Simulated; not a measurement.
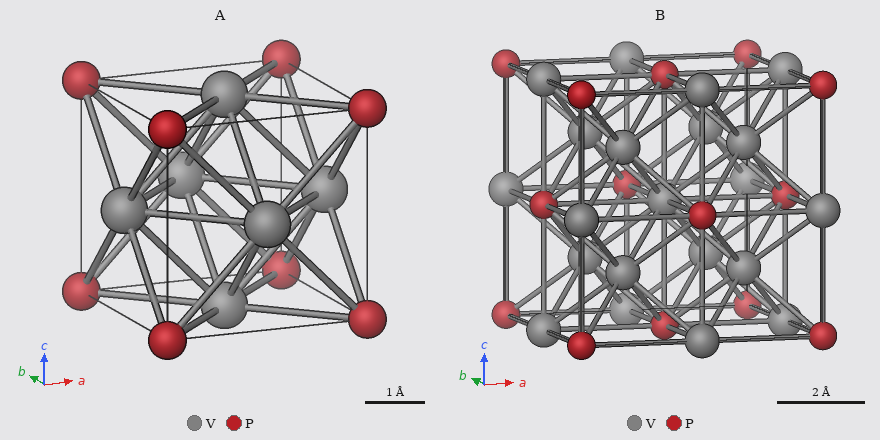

Two structures of V$_{3}$P, each relaxed to rest (conventional cells in solid outline, small ones repeated, not to one scale). Method: DFT PBE, scalar-relativistic, plane waves, PAW, without spin polarisation.

### Name structures A and B.

A: Cu₃Au (L1₂) type, Pm-3m. B: D0₃ (BiF₃ or Fe₃Al type), Fm-3m.

### Which of the two does the method prefer?

A is lower, by 143 meV/atom at this level of theory (energies at zero smearing). Volumes: A 12.6, B 12.4 Å³/atom.

One or both may be structure types tried for this composition rather than known phases.

Run times: two timed runs behind this (PBE cell relaxation) took 14 s of wall time each, on one thread of Arm Neoverse V2 or Intel Xeon Platinum 8259CL (Skylake/Cascade Lake). Shared hosts; development build.
